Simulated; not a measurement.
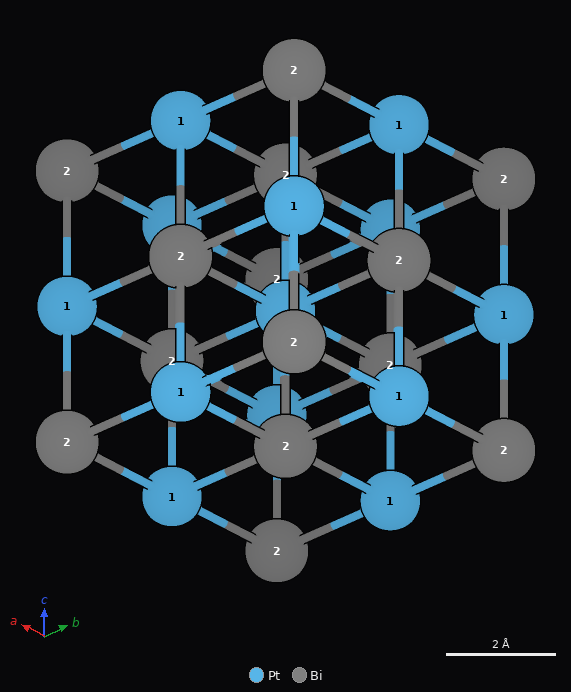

This is crystalline BiPt (built on the rocksalt type). The picture is a ball-and-stick view of the conventional cell (4 times the calculation's cell), seen from a free direction. Lengths and directions refer to the drawn axes.

Theory: DFT r2SCAN, scalar-relativistic, plane waves, PAW. Set-up: plane-wave cutoff 500 eV; k-point mesh 10 × 10 × 10; occupations gaussian; smearing width 0.05 eV; no spin polarisation.

Change: The cell is strained by +1.0 % along [0 1 3], −0.8 % roughly along [3 2 −1], −2.1 % along [2 −3 1] (volume −2.0 %) and atoms are displaced by 0.04 Å relative to the cell: Bi2 0.04 Å along [2 −1 0], Pt1 0.04 Å along [−2 1 0]. No relaxation follows.

Input file:
```yaml
crystal:
  lattice:
    - [0.0053472385, 2.8296770616, 2.8860021111]
    - [2.7979054429, 0.040039315, 2.8513100346]
    - [2.8231376681, 2.8202172103, 0.0148070898]
  atoms:
    - { symbol: Pt, position: [0.5087235888, 0.4906004286, 0.4977507242] }
    - { symbol: Bi, position: [-0.0087235888, 0.0093995714, 0.0022492758] }
basis:
  ecutwfc: 500
  ecutrho_ratio: 4
kpoints:
  mp_grid: { grid: [10, 10, 10] }
hamiltonian:
  xc: r2scan
scf:
  occupations: { method: gaussian, width: 0.05 }
output:
  forces: true
  stress: true
  eigenvalues: true
```

Command:
```bash
dft run input.yaml --threads 2 --pin off --max-ram 2662MiB --backend cpu --events-out ev --progress --plain --runs-dir out
```

What does the calculation give for the changed structure?

Answer. Among the bonded contacts that change: Bi–Pt 2.844 → 2.743 to 2.873 Å. The space group (tolerance 0.01 Å) goes from Fm-3m (No. 225) to P1 (No. 1). Energy change: +12.2 meV per atom. Pressure: 0.0 GPa before, 2.7 GPa after. The principal stresses (compression positive) are 4.1 GPa along [2 −1 0], 3.7 GPa along [1 2 0], 0.2 GPa along c. The largest forces, 0.33 eV/Å, act on Pt1 and Bi2; on Bi2 it points along [−2 1 0]. The forces point straight back along the displacements (cosine −1.00).

The changed structure in the same view:

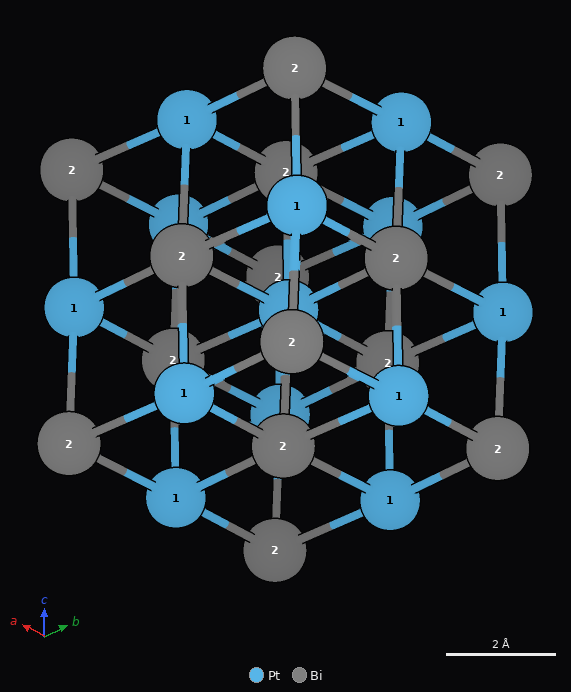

Time and hardware: of two timed runs behind this (r2SCAN single point; inputs of 2 atoms), the shorter needed 2.6 s of wall time and the longer 34 s, on 2 threads of Arm Neoverse V2. The hosts were shared, so the times are rough. The program was a development build.
